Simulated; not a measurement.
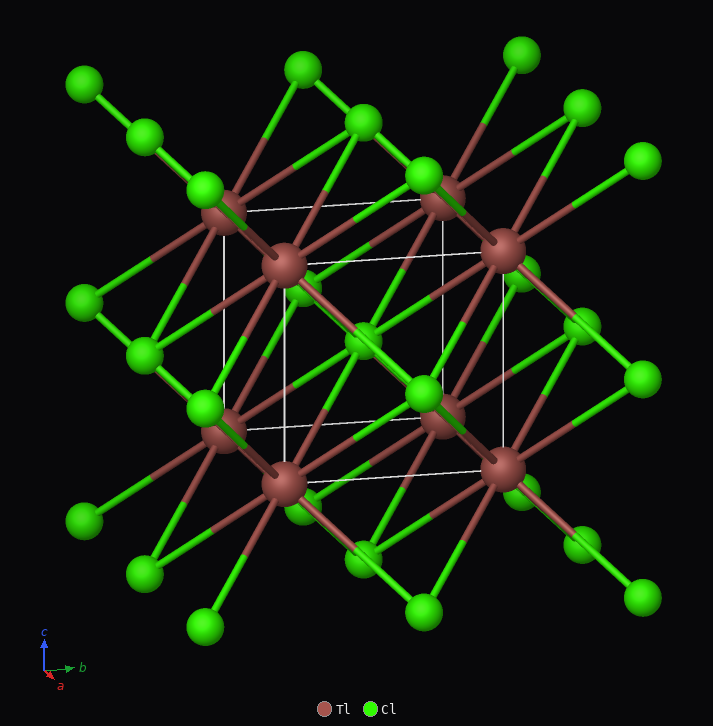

Ball-and-stick model, viewed slightly off an axis. The parallelepiped is the unit cell. Atoms just outside the outline that bond to atoms inside are added.

TlCl, a = 3.871 Å, b = 3.871 Å, c = 3.839 Å, α = 90.00°, β = 90.00°, γ = 90.00°. Strictly the space group is P4/mmm (No. 123, within 0.01 Å). It is a distorted form of a primitive cubic structure, space group Pm-3m (No. 221) within 0.25 Å: caesium chloride (CsCl, B2) type. Starting structure: a structure type filled with these elements by a generator (whether the compound takes this form wasn't checked). The cell was then strained or its atoms displaced on purpose. It was run through an electronic-structure code as a DFT input.

This one geometry was computed with an electronic-structure code (DFT, plane waves, PAW) at three levels of theory: r2SCAN, HSE06 and PBE. It was relaxed with r2SCAN and then strained.

### How does the band gap change with the level of theory?

PBE: a gap of 2.09 eV, indirect; r2SCAN: a gap of 2.51 eV, indirect; HSE06: a gap of 2.86 eV, indirect.

### Collect the results in a table.

| level | cutoff (eV) | k-mesh of the run's cell | gap (eV) | pressure (GPa) |
| --- | --- | --- | --- | --- |
| r2SCAN | 500 | 6×6×6 | 2.51 | -0.4 |
| HSE06 | 420 | 4×4×4 | 2.86 | 0.5 |
| PBE | 420 | 6×6×6 | 2.09 | 0.7 |

Gaps are taken on the k-mesh, the band path or extra points of each run.

Wall-clock times with 2 atoms in the input: PBE single point, 0.95 s; r2SCAN single point, 1.9 s; HSE06 single point, 13 s. They ran on 4 threads of Arm Neoverse V1. Launch command: `dft run input.yaml --threads 4 --pin off --max-ram 3686MiB --backend cpu --events-out ev --progress --plain --runs-dir out`. The times give a sense of scale, and aren't a controlled comparison. The hosts were shared, and the program was a development build.
